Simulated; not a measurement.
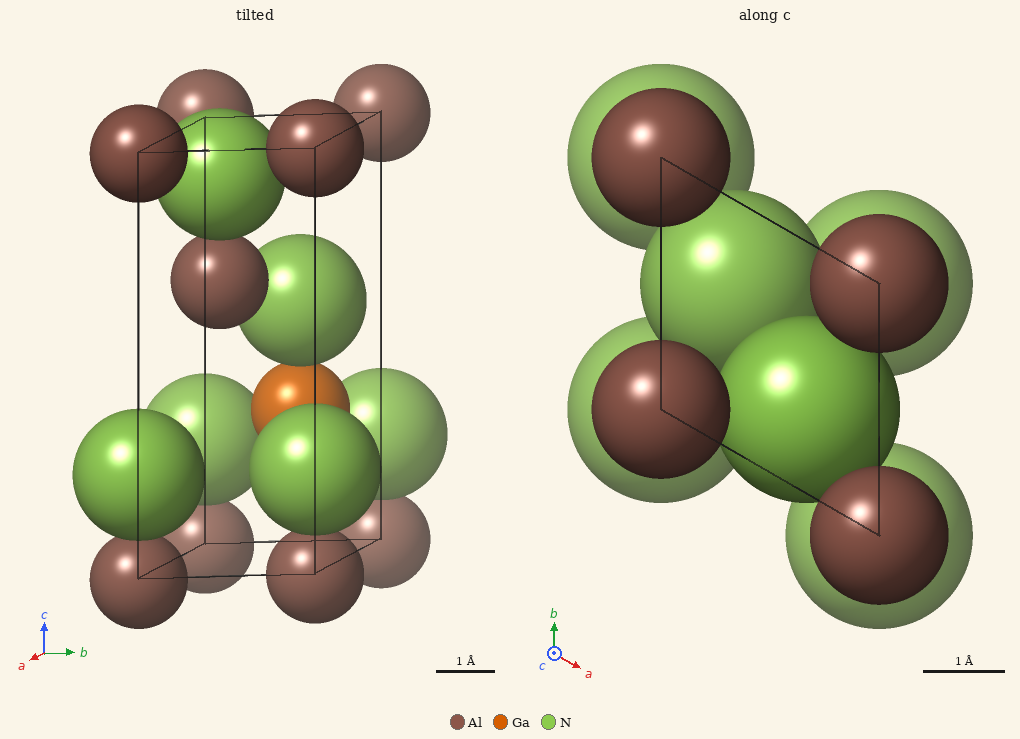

Figure: space-filling view slightly off an axis and along the c axis. The edges of the conventional unit cell are marked.

Al₂GaN₃, space group P3m1 (No. 156), a = 3.12 Å, b = 3.12 Å, c = 7.64 Å, α = 90.00°, β = 90.00°, γ = 120.00°.

Calculation details: unnamed code, difference of finished runs, DFT, PBE0, plane waves, PAW; 420 eV cutoff.

> Is it conducting or gapped at this level?

An insulator at this level, with a gap of 4.98 eV.

Source of the structure: a structure type filled with these elements by a generator (whether the compound takes this form wasn't checked). Earlier steps of the study, as a rule a relaxation of our own, may have changed the cell and positions, so they can lie some per cent off the listed ones. It went into a calculation with the program.
